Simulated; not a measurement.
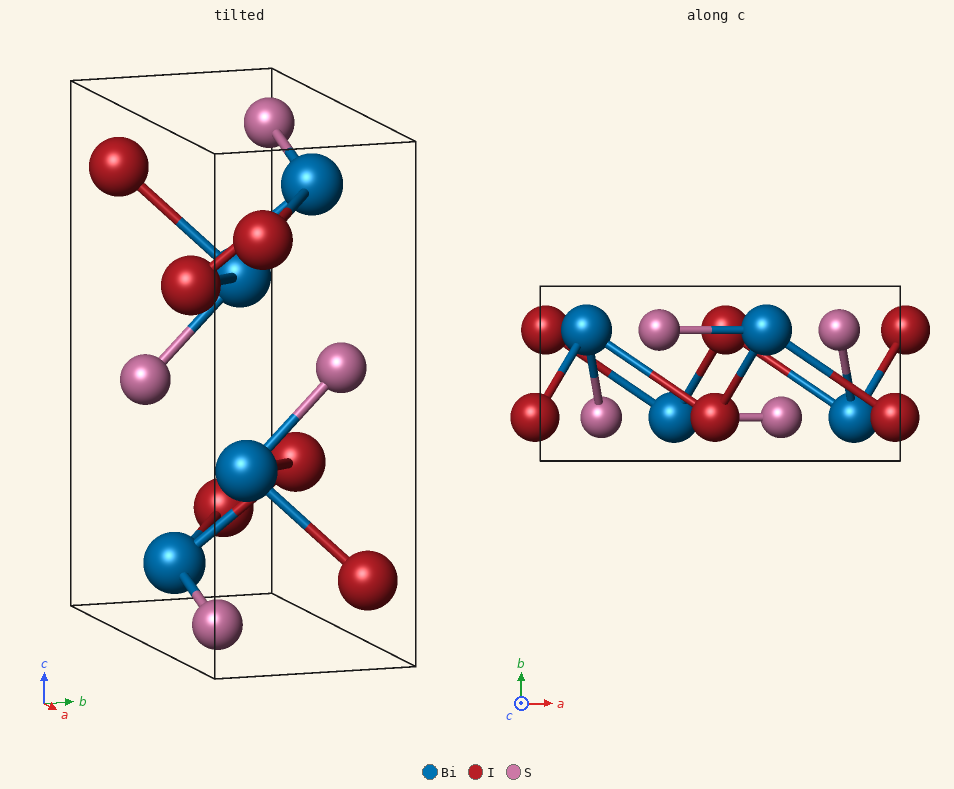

The image is a ball-and-stick drawing of a crystal, viewed slightly off an axis and along the c axis. The wireframe shows the conventional unit cell. Cell: a = 8.53 Å, b = 4.14 Å, c = 10.37 Å, α = 90.00°, β = 90.00°, γ = 90.00°.

Where the cell comes from: a generated cell, made by putting these elements into a known structure type (the compound may or may not exist in this form). No relaxation was applied. A calculation with the program used it as input.

> What structure is drawn here?

Composition: BiSI. The atoms follow space group Pnma (No. 62); the Bravais lattice is primitive orthorhombic. It has 12 atoms to the cell (4 Bi, 4 S, 4 I). Taking every contact within bonding distance, one finds Bi 7, S 3 and I 4.

The calculation used an electronic-structure code, DFT, PAW plane waves, r2SCAN, with a cutoff energy of 500 eV, a 3×6×3 sampling of the Brillouin zone, Fermi-Dirac smearing of 0.018 eV, no spin polarisation.

> Is the electronic structure metallic or gapped?

A semiconductor at this level, with a gap of 2.17 eV on the k-mesh.

> Predict the Bader charges.

Bi +1.28 e; S -0.82 e; I -0.46 e.

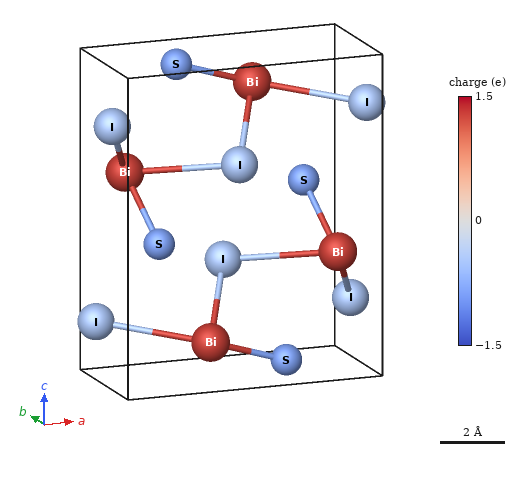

The atoms coloured by those charges. The run's cell of 12 atoms is drawn.

> Is this the optimised geometry for these settings?

No. The largest force is 0.77 eV/Å, on S. The pressure is 0.2 GPa. The stress isn't hydrostatic: its largest component is 0.6 GPa in size.

The run behind this (12 atoms in its input) took 4.6 min of wall time on one thread (processor not recorded). The program was a development build.
